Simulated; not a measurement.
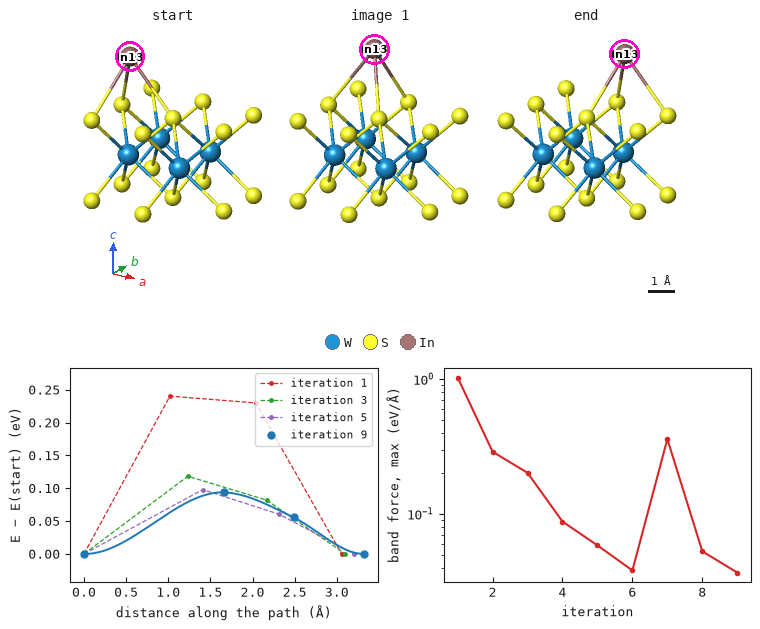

A nudged-elastic-band calculation for In on 2H-WS2 monolayer (13 atoms in the cell). Images are numbered from 0 (start) to 3 (end). The plot follows the band through its iterations. A ball-and-stick model of the simulation cell, with the vacuum cut short (origin moved), seen slightly off an axis. The moving atom is ringed, with any periodic copies. Bonds to atoms that aren't drawn are left out.

All numbers below come from DFT PBE, scalar-relativistic, plane waves, PAW. Set-up: plane-wave cutoff 420 eV; k-point mesh 3 × 3 × 1; Fermi-Dirac smearing 0.02 eV; spin collinear; 2 movable images; climbing image; force threshold 0.05 eV/Å; iteration limit 50.

Q: How did the profile develop, and is the result final?

A: The run is converged, with reservations. The band converged in 9 iterations. The largest component of the band force went from 1 to 0.037 eV/Å. The climbing image converged on the top of the path. Its curvatures weren't checked. So few images resolve the path coarsely. The first iteration put the highest image at 0.240 eV. The two ends have the same energy, and the highest point, image 1, lies 0.094 eV above the start.

Limits of the set-up: the periodic images lie only 6.4 Å apart, so the values are limited by the cell's size.

PAW datasets: the set soft_1.

Run time: the PBE path search behind this (13 atoms in its input) took 87 s on 4 threads of Arm Neoverse V2, with a peak memory of 1.8 GiB. Command: `dft run input.yaml --threads 4 --pin off --max-ram 10240MiB --backend cpu --events-out ev --progress --plain --runs-dir out`. The host was shared with other jobs. The program was a development build.
